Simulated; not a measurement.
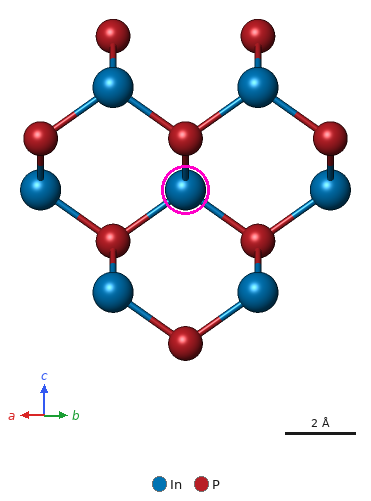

Perfect InP. The picture is a ball-and-stick view of the atoms within 5.4 Å of one point, in a slice 4.2 Å thick across the line of sight, seen along [110].

Computed with DFT, PBEsol, PAW, plane waves. Set-up: plane-wave cutoff 420 eV; k-point mesh 1 × 1 × 1; mesh shifted by (0.25, 0.25, 0.25); collinear spin. Fermi-Dirac smearing of 0.01 eV. The axes drawn are those of the host's conventional cell.

An indium atom is replaced by manganese at the ringed place, in charge state 0. The supercell has 64 sites, and the atoms are relaxed at the host's cell.

### How do the neighbours respond?

In the host the In atom has 4 P at 2.55 Å; the Mn atom ends with 4 P at 2.36 Å. Of the host's atoms, a phosphorus atom moves furthest from its site, by 0.22 Å. The cell's net moment is 4.00 μB.

The relaxed defect, seen from the same direction:

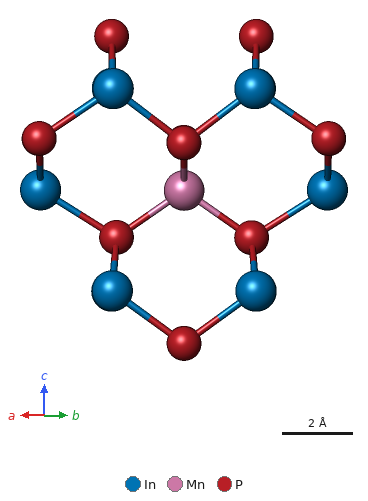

Cost: the PBEsol relaxation behind this (64 atoms in its input) took 7.3 s (wall time) on one NVIDIA GB200 GPU, with 8 threads of Arm Neoverse V2. The machine was shared, and the program was a development build.
